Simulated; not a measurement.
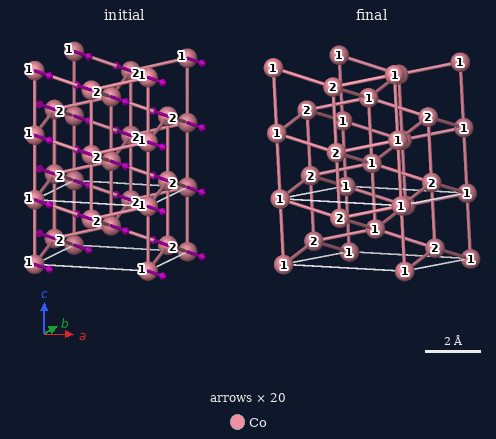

The structure of a crystal of Co (a generated structure, set up in I4_1/amd) before (left) and after (right) a relaxation, at one scale. The purple arrows give the displacements (the part carried along by the change of the cell is left out), 20 times their true length.

Style: ball-and-stick. Shown: the conventional cell (2 times the calculation's cell), repeated 1 × 1 × 3 with one cell outlined, slightly off an axis. Lengths and directions refer to the drawn axes.

Phase: beta-Sn type.

Computed with DFT, RPBE, plane waves (420 eV) with PAW, scalar-relativistic. Set-up: plane-wave cutoff 420 eV; k-point mesh 15 × 15 × 10; occupations fermi dirac; smearing width 0.05 eV; collinear spin; cell and atoms relaxed; force threshold 0.01 eV/Å; at most 60 steps.

> Describe what moved and what it gained.

The run was cut off at its time limit before it had confirmed the relaxation, so the last structure need not be the relaxed one. The largest moves relative to the cell, 0.075 Å, are those of Co1 and Co2. Co1 goes along [1 −1 0]. The drawn cell changes as follows: a = b 4.400 → 4.468 Å (+1.5 %), c 2.402 → 2.456 Å (+2.2 %), α 90.0° → 95.1°, β 90.0° → 95.1°, γ 90.0° → 62.9°; the volume changes by −6.7 %. Among the contacts that change: Co1–Co2 2.280 → 2.345 Å, Co1–Co1 2.402 → 2.456 Å, Co1–Co2 (another image) 2.280 → 2.298 Å. Bond angles that change, for instance: Co2–Co1–Co2 94.0° → 127.6°, Co2–Co1–Co2 94.0° → 69.1°, Co2–Co1–Co2 94.0° → 111.8°. The space group (tolerance 0.01 Å) goes from I4_1/amd (No. 141) to C2/c (No. 15). After 10 geometry steps the energy has fallen by 259 meV per atom. The largest force component goes from 0.00072 to 0.0052 eV/Å. Pressure: 12.78 GPa at the start and −1.40 GPa at the end. The program noted that the starting moments weren't kept.

The RPBE relaxation behind this (2 atoms in its input) was stopped at its time limit after 27 min of wall time on 2 threads (processor not recorded). The program was a development build.
